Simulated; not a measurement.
# What a change does: single-point calculation on SiC

System: SiC (2 atoms in the cell).
Method of run 1: DFT HSE06, scalar-relativistic, plane waves, PAW, no spin polarisation.

Text and figures count atoms from 1; the logs count them from 0 in places.

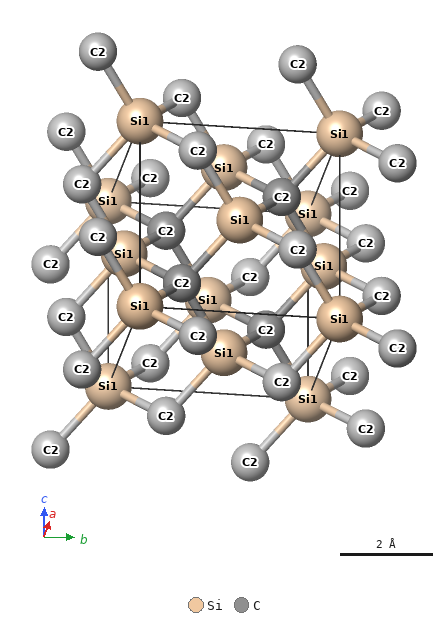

**Figure 1.** The input geometry (ball-and-stick view of the cell 4 times as large as that of the calculation, set on its symmetry axes, seen at an oblique angle; neighbours outside the cell are drawn fainter; atoms are numbered from 1 in the order of the input). An atom can appear more than once, as a periodic image.

Input file, run 1:
```yaml
crystal:
  lattice:
    - [0.0, 2.2017810714, 2.2017810714]
    - [2.2017810714, 0.0, 2.2017810714]
    - [2.2017810714, 2.2017810714, 0.0]
  atoms:
    - { symbol: Si, position: [0.0, 0.0, 0.0] }
    - { symbol: C, position: [0.25, 0.25, 0.25] }
basis:
  ecutwfc: 420
kpoints:
  mp_grid: { grid: [6, 6, 6] }
hamiltonian:
  xc: hse06
scf:
  occupations: { method: gaussian, width: 0.05 }
output:
  forces: true
  stress: true
  eigenvalues: true
```

Command:
```bash
dft run input.yaml --threads 4 --pin off --max-ram 12288MiB --backend cpu --events-out ev --progress --plain --runs-dir out
```

Hardware: 4 threads of Arm Neoverse V1, 24 GiB of memory available, shared host.

Output, shortened to warnings, some set-up lines, iterations and results (run 1):
```
Warning: output.stress: scf.convergence.dr2_threshold = 1e-7 eV (the SCF's general default) is looser than the 2e-10 eV advised for a printed stress (1e-10 eV for each atom of the cell: 2). What an SCF threshold leaves in a stress goes as its square root, and in the free energy as the threshold itself, and one threshold admits the most on a small cell: of the crystals measured, under no hybrid …
Warning: output.stress: scf.exx.energy_threshold = 1e-6 eV is looser than the 2e-8 eV advised for a stress under a hybrid functional (1e-8 eV for each atom of the cell: 2). Every SCF of the exchange loop can meet its threshold on dr2 while the loop round them stops early: no threshold on dr2 bounds what that leaves in the stress. Set scf.exx.energy_threshold to 2e-8 eV or tighter. The threshold …
Basis set: ecut = 420 eV, 411 PW (Γ), exchange–correlation on 48×48×48 points (8 copies of the dense FFT grid, shifted against one another)
Symmetry: 24 space group operations
k-points: 16 of 216 (time reversal used)
Initial density: superposition of atomic densities (neutral atoms: chi_scale 0, normalization atom), corrected by the library's trained network
[...]
SCF iter   1: F=—  HF=-887.142910 eV  |F-HF|=—  |Δ(HF+E_count)|=         —  Δρ=1.74e-3  dr2=5.82e-4  ethr=1.77e-3  ⟨swp⟩=6.4  Hψ=611  notcnv=0
SCF iter   2: F=-887.142956 eV  HF=-887.142920 eV  |F-HF|=3.54e-5  |Δ(HF+E_count)|=   1.01e-5  Δρ=6.14e-4  dr2=3.57e-5  ethr=4.27e-7  ⟨swp⟩=2.1  Hψ=473  notcnv=0
SCF 1 stopped early in 2 iterations: F = -887.142956 eV  dr2 = 3.57e-5
SCF iter   1: F=—  HF=-887.762723 eV  |F-HF|=—  |Δ(HF+E_count)|=         —  Δρ=5.54e-3  dr2=4.16e-3  ethr=4.46e-6  ⟨swp⟩=6.2  Hψ=627  notcnv=0
SCF iter   2: F=—  HF=-887.761082 eV  |F-HF|=—  |Δ(HF+E_count)|=   1.64e-3  Δρ=2.57e-3  dr2=9.11e-4  ethr=4.46e-6  ⟨swp⟩=3.0  Hψ=256  notcnv=0
SCF iter   3: F=—  HF=-887.763055 eV  |F-HF|=—  |Δ(HF+E_count)|=   1.97e-3  Δρ=7.08e-4  dr2=1.20e-4  ethr=4.46e-6  ⟨swp⟩=3.1  Hψ=240  notcnv=0
SCF iter   4: F=—  HF=-887.763020 eV  |F-HF|=—  |Δ(HF+E_count)|=   3.50e-5  Δρ=2.21e-4  dr2=1.31e-5  ethr=1.37e-6  ⟨swp⟩=3.0  Hψ=235  notcnv=0
SCF iter   5: F=-887.763035 eV  HF=-887.763035 eV  |F-HF|=5.30e-7  |Δ(HF+E_count)|=   1.54e-5  Δρ=9.36e-5  dr2=1.46e-6  ethr=1.36e-7  ⟨swp⟩=2.9  Hψ=265  notcnv=0
SCF 2 stopped early in 5 iterations: F = -887.763035 eV  dr2 = 1.46e-6
SCF iter   1: F=—  HF=-887.763025 eV  |F-HF|=—  |Δ(HF+E_count)|=         —  Δρ=3.40e-5  dr2=2.19e-7  ethr=3.20e-7  ⟨swp⟩=4.8  Hψ=371  notcnv=0
SCF iter   2: F=-887.763025 eV  HF=-887.763025 eV  |F-HF|=8.15e-10  |Δ(HF+E_count)|=   5.47e-8  Δρ=8.57e-6  dr2=1.19e-8  ethr=2.67e-9  ⟨swp⟩=2.7  Hψ=206  notcnv=0
SCF 3 converged in 2 iterations: F = -887.763025 eV  dr2 = 1.19e-8
  Residual-converged pass: ⟨swp⟩=3.8  Hψ=277  notcnv=0  max |occ|·‖R‖ = 2.4e-6 eV (tolerance 2.4e-6 eV)  dr2=1.15e-8  dr2_onsite=3.48e-10  max |Δocc| = 4.6e-228
hybrid outer 2: dexx = +2.972e-8 eV, tail = 2.50e-8 eV, Δε = 1.22e-3 eV (about 1.28e-4 eV left of the loop's levels)
hybrid SCF converged: 2 outer / 7 inner (+2 warm-up), last move |dexx| = 2.97e-8 eV, tail = 2.50e-8 eV
Stability not checked: this state was not tested for a lower state beside it, because the functional holds exact exchange (a hybrid, or Hartree-Fock), whose exchange loop this test does not read (fock_operator; see scf.lower_state_search)
Free energy (F): -887.763025 eV
Frozen-core exchange: fock
Harris-Foulkes:  -887.763025 eV  (|F-HF|=8.15e-10)
Internal energy: -887.763025 eV  (E = F + TS)
E sigma→0 (E₀):  -887.763025 eV
Fermi energy:    9.620214 eV
--- Per-component energies (eV) ---
  E_band       = 16.811112
  E_kinetic    = 134.042770
  E_local      = -105.182157  (includes V_loc(G=0)·N_el)
  E_nonlocal   = 50.144646
  E_hartree    = 32.461031
  E_xc         = -85.280732
  E_vxc        = -87.787103  (∫ρ·V_xc dr)
  E_exx        = -15.053746  (= α·E_x^exact, valence–valence)
  E_paw        = -616.981290  (= ΣΔE_a)
  E_vpaw       = -9.220871  (= ΣTr[D̂ρ^β])
  E_aug_tail   = 0.000012  (compensation charges beyond the density's cutoff)
  E_ewald      = -281.837220
  E_core_change = -0.076335  (= ΣΔE_core)
  E_smearing   = -0.000000  (= −TS)
  E_closure    = -0.000004  (closes the sum)
  Σ components = -887.763025   (vs F -887.763025, Δ=1.14e-13)
--- Forces (eV/Å), atoms counted from 1 ---
  atom   1  Si     0.00000000    -0.00000000    -0.00000000
  atom   2  C     -0.00000000     0.00000000     0.00000000
  max |Σ_I F_I| component: 1.11e-16 eV/Å
--- Stress (GPa, compression-positive) ---
       -8.074102       0.000000      -0.000000
       -0.000000      -8.074102       0.000000
        0.000000       0.000000      -8.074102
  P = ⅓ Tr σ = -8.0741 GPa (-80.741 kbar)
```

The input of run 2 differs as follows (lines with − go, lines with + come):
```diff
-    - [0.0, 2.2017810714, 2.2017810714]
-    - [2.2017810714, 0.0, 2.2017810714]
-    - [2.2017810714, 2.2017810714, 0.0]
+    - [0.0, 2.1477430014, 2.1477430014]
+    - [2.1477430014, 0.0, 2.1477430014]
+    - [2.1477430014, 2.1477430014, 0.0]
-  mp_grid: { grid: [6, 6, 6] }
+  mp_grid: { grid: [8, 8, 8] }
```

Predict how the results change.

With the same functional and potentials, run 2 lies 3.7 meV per atom lower (other lines of the input change too). The gap on the mesh goes from 2.25 to 2.20 eV. The pressure goes from −8.07 to 9.29 GPa. The volume per atom goes from 10.67 to 9.91 Å³. The number of SCF iterations is the same. The irreducible k-points go from 16 to 29. The plane waves at Γ go from 411 to 387. On the same kind of shared host run 2 took about 1.7 times as long.

Output, shortened to warnings, some set-up lines, iterations and results (run 2):
```
Warning: output.stress: scf.convergence.dr2_threshold = 1e-7 eV (the SCF's general default) is looser than the 2e-10 eV advised for a printed stress (1e-10 eV for each atom of the cell: 2). What an SCF threshold leaves in a stress goes as its square root, and in the free energy as the threshold itself, and one threshold admits the most on a small cell: of the crystals measured, under no hybrid …
Warning: output.stress: scf.exx.energy_threshold = 1e-6 eV is looser than the 2e-8 eV advised for a stress under a hybrid functional (1e-8 eV for each atom of the cell: 2). Every SCF of the exchange loop can meet its threshold on dr2 while the loop round them stops early: no threshold on dr2 bounds what that leaves in the stress. Set scf.exx.energy_threshold to 2e-8 eV or tighter. The threshold …
Basis set: ecut = 420 eV, 387 PW (Γ), exchange–correlation on 48×48×48 points (8 copies of the dense FFT grid, shifted against one another)
Symmetry: 24 space group operations
k-points: 29 of 512 (time reversal used)
Initial density: superposition of atomic densities (neutral atoms: chi_scale 0, normalization atom), corrected by the library's trained network
[...]
SCF iter   1: F=—  HF=-887.104286 eV  |F-HF|=—  |Δ(HF+E_count)|=         —  Δρ=1.54e-3  dr2=3.35e-4  ethr=1.77e-3  ⟨swp⟩=6.4  Hψ=1111  notcnv=0
SCF iter   2: F=-887.104400 eV  HF=-887.104357 eV  |F-HF|=4.28e-5  |Δ(HF+E_count)|=   7.14e-5  Δρ=5.97e-4  dr2=2.28e-5  ethr=2.78e-7  ⟨swp⟩=2.0  Hψ=887  notcnv=0
SCF 1 stopped early in 2 iterations: F = -887.104400 eV  dr2 = 2.28e-5
SCF iter   1: F=—  HF=-887.769974 eV  |F-HF|=—  |Δ(HF+E_count)|=         —  Δρ=5.46e-3  dr2=3.71e-3  ethr=2.85e-6  ⟨swp⟩=6.3  Hψ=1166  notcnv=0
SCF iter   2: F=—  HF=-887.768522 eV  |F-HF|=—  |Δ(HF+E_count)|=   1.45e-3  Δρ=2.57e-3  dr2=8.26e-4  ethr=2.85e-6  ⟨swp⟩=3.0  Hψ=464  notcnv=0
SCF iter   3: F=—  HF=-887.770361 eV  |F-HF|=—  |Δ(HF+E_count)|=   1.84e-3  Δρ=7.23e-4  dr2=1.15e-4  ethr=2.85e-6  ⟨swp⟩=3.1  Hψ=450  notcnv=0
SCF iter   4: F=—  HF=-887.770325 eV  |F-HF|=—  |Δ(HF+E_count)|=   3.54e-5  Δρ=1.93e-4  dr2=9.59e-6  ethr=1.32e-6  ⟨swp⟩=3.0  Hψ=419  notcnv=0
SCF iter   5: F=-887.770339 eV  HF=-887.770340 eV  |F-HF|=4.80e-7  |Δ(HF+E_count)|=   1.47e-5  Δρ=8.70e-5  dr2=1.19e-6  ethr=9.44e-8  ⟨swp⟩=3.1  Hψ=528  notcnv=0
SCF 2 stopped early in 5 iterations: F = -887.770339 eV  dr2 = 1.19e-6
SCF iter   1: F=—  HF=-887.770329 eV  |F-HF|=—  |Δ(HF+E_count)|=         —  Δρ=2.96e-5  dr2=1.30e-7  ethr=2.88e-7  ⟨swp⟩=4.7  Hψ=658  notcnv=0
SCF iter   2: F=-887.770329 eV  HF=-887.770329 eV  |F-HF|=3.76e-10  |Δ(HF+E_count)|=   2.49e-8  Δρ=8.22e-6  dr2=9.95e-9  ethr=1.57e-9  ⟨swp⟩=3.0  Hψ=415  notcnv=0
SCF 3 converged in 2 iterations: F = -887.770329 eV  dr2 = 9.95e-9
  Residual-converged pass: ⟨swp⟩=3.1  Hψ=468  notcnv=0  max |occ|·‖R‖ = 2.3e-6 eV (tolerance 2.4e-6 eV)  dr2=9.87e-9  dr2_onsite=2.66e-10  max |Δocc| = 5.8e-221
hybrid outer 2: dexx = +2.964e-8 eV, tail = 2.10e-8 eV, Δε = 1.22e-3 eV (about 1.18e-4 eV left of the loop's levels)
hybrid SCF converged: 2 outer / 7 inner (+2 warm-up), last move |dexx| = 2.96e-8 eV, tail = 2.10e-8 eV
Stability not checked: this state was not tested for a lower state beside it, because the functional holds exact exchange (a hybrid, or Hartree-Fock), whose exchange loop this test does not read (fock_operator; see scf.lower_state_search)
Free energy (F): -887.770329 eV
Frozen-core exchange: fock
Harris-Foulkes:  -887.770329 eV  (|F-HF|=3.76e-10)
Internal energy: -887.770329 eV  (E = F + TS)
E sigma→0 (E₀):  -887.770329 eV
Fermi energy:    10.512741 eV
--- Per-component energies (eV) ---
  E_band       = 22.504018
  E_kinetic    = 138.135574
  E_local      = -100.742712  (includes V_loc(G=0)·N_el)
  E_nonlocal   = 51.183605
  E_hartree    = 31.731556
  E_xc         = -86.343007
  E_vxc        = -89.146401  (∫ρ·V_xc dr)
  E_exx        = -15.408928  (= α·E_x^exact, valence–valence)
  E_paw        = -617.321738  (= ΣΔE_a)
  E_vpaw       = -9.570670  (= ΣTr[D̂ρ^β])
  E_aug_tail   = 0.000013  (compensation charges beyond the density's cutoff)
  E_ewald      = -288.928357
  E_core_change = -0.076335  (= ΣΔE_core)
  E_smearing   = -0.000000  (= −TS)
  E_closure    = -0.000002  (closes the sum)
  Σ components = -887.770329   (vs F -887.770329, Δ=0.00e0)
--- Forces (eV/Å), atoms counted from 1 ---
  atom   1  Si     0.00000000    -0.00000000     0.00000000
  atom   2  C     -0.00000000    -0.00000000     0.00000000
  max |Σ_I F_I| component: 1.85e-16 eV/Å
--- Stress (GPa, compression-positive) ---
        9.287551      -0.000000      -0.000000
        0.000000       9.287551       0.000000
        0.000000       0.000000       9.287551
  P = ⅓ Tr σ = 9.2876 GPa (92.876 kbar)
```

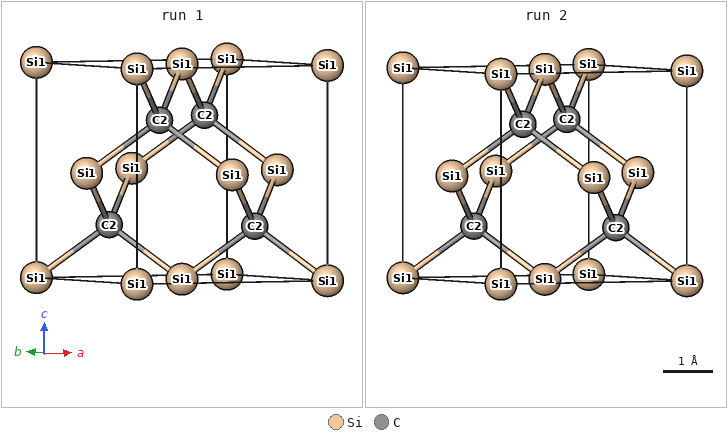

**Figure 2.** The two input geometries at one scale (ball-and-stick view of the cell 4 times as large as that of the calculation, set on its symmetry axes, seen at an oblique angle). No atom moves by more than 0.005 Å relative to the cell. Cell: a = b = c 4.404 → 4.295 Å (−2.5 %). Volume −7.2 %. Among the contacts that change: Si1–C2 1.907 → 1.860 Å.

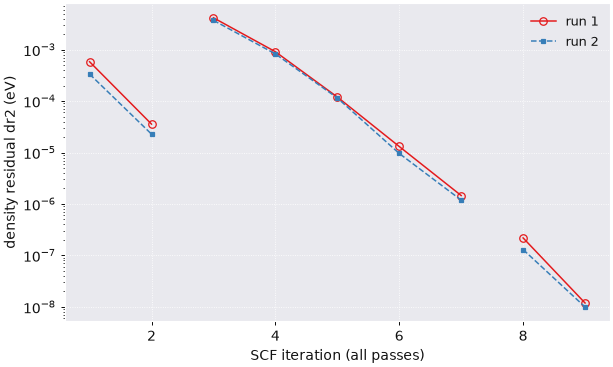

**Figure 3.** Convergence of the two runs: density residual dr2 against the SCF iteration. A break in a curve parts two SCF passes. Run 1 takes 9 iterations in all, and run 2 takes 9.

The two runs side by side:

| quantity | run 1 | run 2 |
| --- | --- | --- |
| outcome | converged | converged |
| free energy per atom (eV) | −443.8815 | −443.8852 |
| gap on the mesh (eV) | 2.25 | 2.20 |
| pressure (GPa) | −8.07 | 9.29 |
| volume per atom (Å³) | 10.67 | 9.91 |
| largest force (eV/Å) | 0.000 | 0.000 |
| SCF iterations | 9 | 9 |
| irreducible k-points | 16 | 29 |
| plane waves at Γ | 411 | 387 |
| wall time (shared host) | 3.7 s | 6.4 s |

For both runs: Warnings: the exchange loop's threshold is looser than advised for the stress; the SCF threshold is looser than advised for the printed stress. For run 1: The cell is under a tension of 8.1 GPa at this level, so it is not at its volume of zero pressure. For run 2: The cell is under a pressure of 9.3 GPa at this level, so it is not at its volume of zero pressure.
